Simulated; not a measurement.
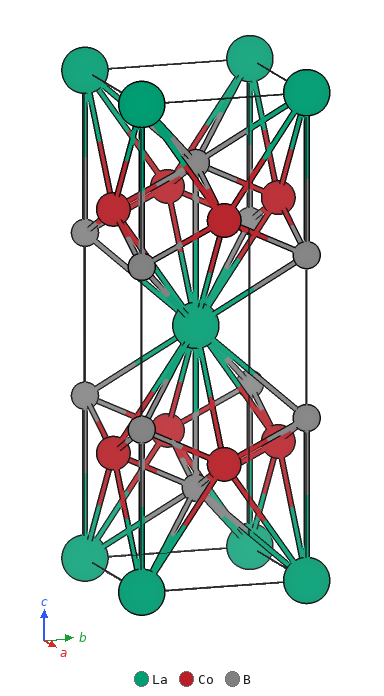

Ball-and-stick drawing of the structure, looking slightly off an axis. The box is the conventional unit cell; atoms on or close to its faces, edges and corners are drawn wherever they repeat.

Unit-cell dimensions: a = 3.594 Å, b = 3.594 Å, c = 10.273 Å, α = 90.00°, β = 90.00°, γ = 90.00°.

Bond cut-offs: B–Co up to 2.51 Å, B–La up to 3.78 Å, Co–La up to 3.53 Å (cut-off distances).

Q: Read off the composition.

A: LaCo₂B₂. The cell holds 2 La, 4 Co, 4 B, counting shared atoms by their share.

Q: To which lattice type does it belong?

A: Body-centred tetragonal.

Q: Identify the structure type.

A: ThCr₂Si₂ type.

Q: How many neighbours does La have, and of what kind?

A: Each La has ten B and eight Co (about 3.1 to 3.4 Å to B, 3.1 Å to Co). Some metal-metal contacts may not be counted.

Its origin is a structure type known for this compound. It was relaxed at fixed volume with DFT PBE, spin-orbit coupling, plane waves, PAW.

Cost: the PBE fixed-volume relaxation with spin-orbit coupling behind this (5 atoms in its input) needed 3 min (wall time) on 4 threads of Arm Neoverse V2, with a peak memory of 1.6 GiB. The host was shared with other jobs. The program was a development build.
